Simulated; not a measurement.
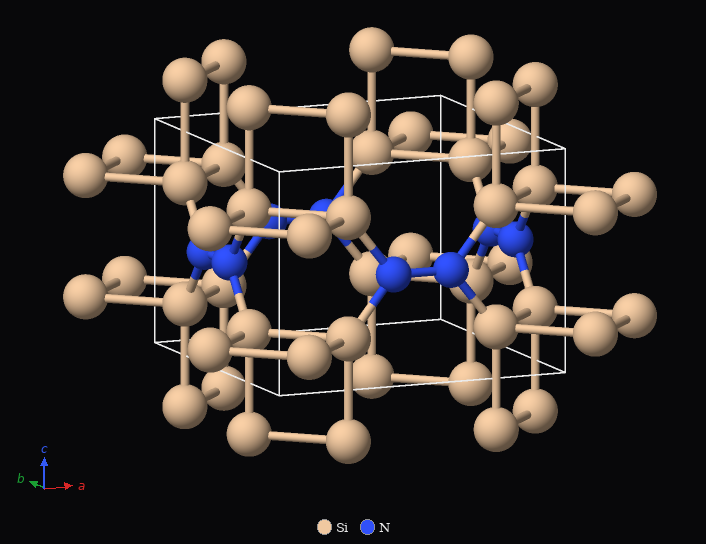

View slightly off an axis, drawn as a ball-and-stick model. Atoms at the boundary of the conventional unit cell (the box) are drawn once for each face, edge or corner they touch. The bonded neighbours beyond the faces are included.

Si$_{2}$N, space group P4/mmm (No. 123), a = 7.02 Å, b = 7.02 Å, c = 5.13 Å, α = 90.00°, β = 90.00°, γ = 90.00°.

All computed values are from DFT PBE, scalar-relativistic, plane waves, PAW. Settings: a kinetic-energy cutoff of 420 eV, the zone sampled with 6×6×8 points, Gaussian smearing of 0.1 eV, no spin polarisation.

Question: What is the band gap, if any?

Answer: No gap: in this calculation bands cross the Fermi level.

Question: What pressure does the calculation give for this cell?

Answer: The computed pressure is 0.0 GPa, close to zero.

Starting structure: a structure type filled with these elements by a generator (whether the compound takes this form wasn't checked). Earlier steps of the study may have refined or changed the cell and positions. The program was used for an electronic-structure calculation on it.

Run time: the PBE single point behind this (12 atoms in its input) took 2.1 min (wall time) on one thread of Arm Neoverse V2, with a peak memory of 1 GiB. The command was `dft run input.yaml --threads 1 --pin off --max-ram 2560MiB --backend cpu --events-out ev --progress --plain --runs-dir out`. The host was shared, so the time is rough. The program was a development build.
